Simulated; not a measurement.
## Electronic structure of CoSi₁₆ (cell with a defect) in real space

```
CELL_PARAMETERS angstrom
0.00000 5.43000 5.43000
5.43000 0.00000 5.43000
5.43000 5.43000 0.00000
ATOMIC_POSITIONS crystal
Si 0.00060 0.00002 0.00165
Si 0.12433 0.12436 0.12434
Si 0.99719 0.99717 0.49921
Si 0.12133 0.12128 0.62528
Si 0.01260 0.49770 0.99902
Si 0.14149 0.61728 0.11937
Si 0.00252 0.49944 0.49793
Si 0.12215 0.62259 0.62589
Si 0.49766 0.01227 0.99888
Si 0.61758 0.14058 0.11950
Si 0.49962 0.00205 0.49802
Si 0.62263 0.12205 0.62576
Si 0.51719 0.51612 0.00545
Si 0.63875 0.63850 0.13917
Si 0.49537 0.49526 0.51198
Si 0.61996 0.61979 0.63189
Co 0.78554 0.78484 0.27954
```

The SCF solution may not be the lowest one; PAW files of the earlier set (soft_1); spin-polarised.

Computed with DFT PBE, scalar-relativistic, plane waves, PAW.

Core electrons are frozen (PAW), and the valence fields are smoothed inside the atomic spheres.

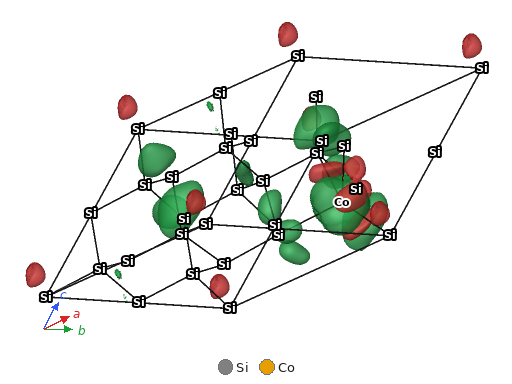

Figure 1. Isosurfaces of the spin density (up minus down) at +0.003 (green) and −0.003 e/Å³ (red), seen at an oblique angle. Sticks mark near contacts.

Question: Describe the spin distribution.

Answer: The largest spin moments sit on Co: +0.3 μB in one cell of 17 atoms: a single local moment. The cell of the calculation (17 atoms) carries 0.5 μB of net spin moment.

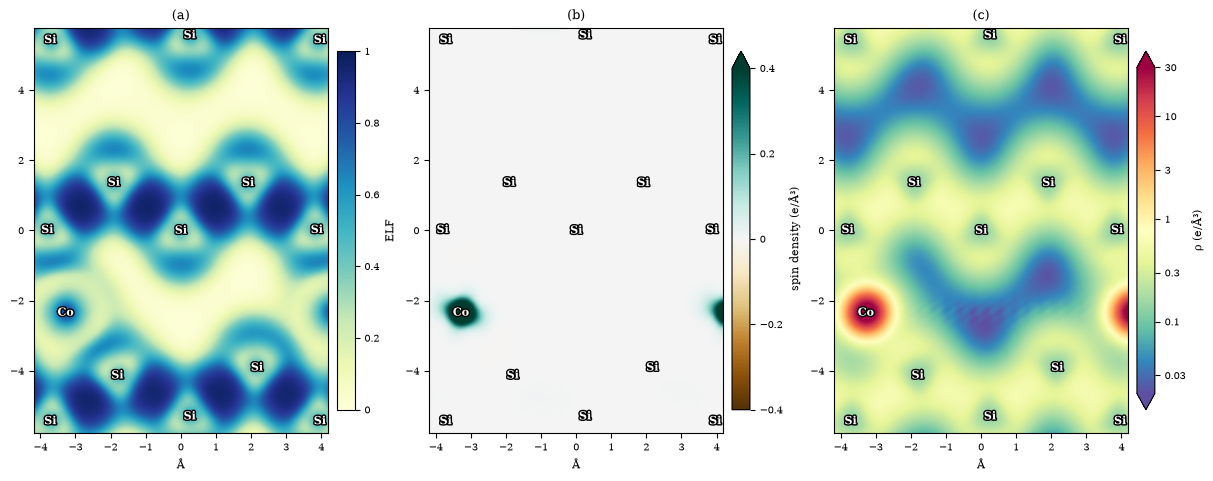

Figure 2. (a) electron localisation function; (b) spin density; (c) valence pseudo-density on the (011̄) plane of the calculation cell.

Question: What do the fields say about this system?

Answer: The section cuts through Si and Co sites.
Co–Si (2.31 Å): the density is about 0.47 e/Å³ at the midpoint; the ELF peaks at about 0.65 in the valence shell of Si, 0.9 Å from its nucleus, and is about 0.45 at the midpoint.
Si–Si (2.31 Å): ρ is about 0.6 e/Å³ halfway; the ELF peaks at about 0.95 between the atoms.
Si–Si (2.35 Å): ρ at the midpoint is about 0.59 e/Å³; the ELF peaks at about 0.95 between the atoms; localised, covalent bonding.
Si–Si (2.37 Å): ρ is about 0.55 e/Å³ halfway; the ELF peaks at about 0.95 between the atoms.
Between the atoms the lowest density in this plane is 0.02 e/Å³.
The features right at Co lie inside the PAW spheres, where the map follows smoothed inner orbitals and isn't to be read closely.

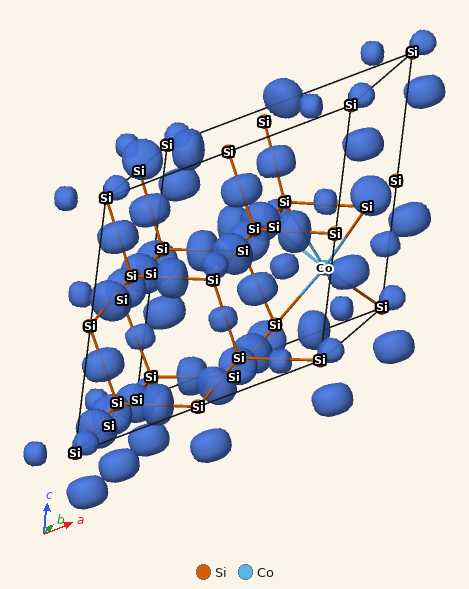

Figure 3. Isosurface of the electron localisation function at 0.85 (blue), seen slightly off an axis. Core shells and regions of very low density are left out. Sticks mark near contacts.

Question: Describe the localisation domains.

Answer: The surface consists of 32 regions between bonded Si–Si atoms (shared pairs), counted in one cell of 17 atoms. Regions shared between cells count once.


Co–Si (2.30 Å): the ELF peaks at about 0.65 in the valence shell of Si, 0.9 Å from its nucleus, and is about 0.45 at the midpoint.

The PBE relaxation behind this (17 atoms in its input) took 2.5 min of wall time on 2 threads of Arm Neoverse V1, with a peak memory of 0.74 GiB. The command was `dft run input.yaml --threads 2 --pin off --max-ram 5120MiB --backend cpu --events-out ev --progress --plain --runs-dir out`. The host was shared with other jobs. The program was a development build.
